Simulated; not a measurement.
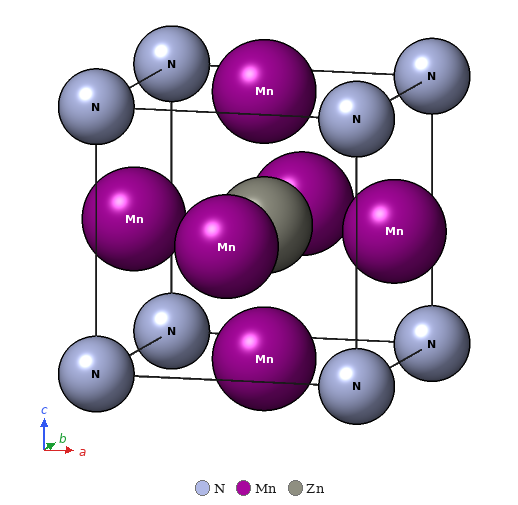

View slightly off an axis, drawn as a spheres-only model. The edges of the simulation cell are marked.

```xyz
5
Lattice="3.9589 0.0000 0.0000 0.0000 3.9589 0.0000 0.0000 0.0000 3.9589" Properties=species:S:1:pos:R:3 pbc="T T T"
N     0.0000    0.0000    0.0000
Mn    0.0000    1.9795    1.9795
Mn    1.9795    0.0000    1.9795
Mn    1.9795    1.9795    0.0000
Zn    1.9795    1.9795    1.9795
```

Results below were computed with an electronic-structure code, DFT, PAW plane waves, r2SCAN; the settings were E_cut = 500 eV, 7×7×7 k-points, Gaussian smearing of 0.014 eV, no spin polarisation (a spin-restricted run, not always the ground state). The pressure of the cell is 34 GPa.

Question: How charged are the atoms, by the Bader scheme?

Answer: Mn +0.53 e; Zn -0.66 e; N -0.94 e.

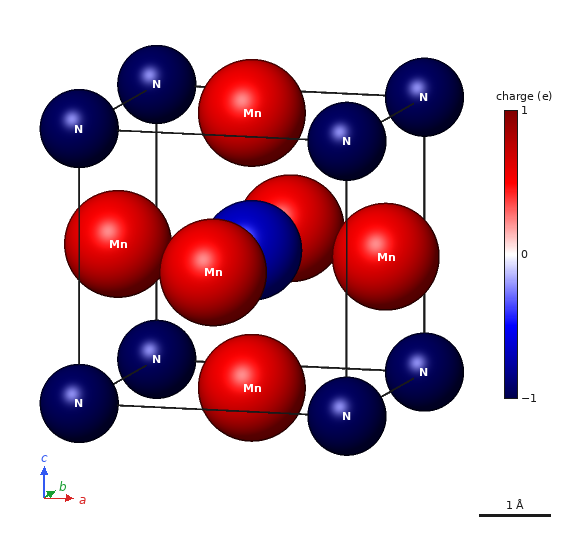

The atoms coloured by those charges.

Shown is a generated cell, made by putting these elements into a known structure type (the compound may or may not exist in this form), as it stood before any relaxation. It was the input of a calculation with the program.

At this level of theory the cell isn't at rest (compressed, at 34 GPa), so its distances can differ from those at equilibrium, the more so the softer the solid.

Cost: the run behind this (5 atoms in its input) needed 71 s (wall time) on one thread (processor not recorded). The program was a development build.
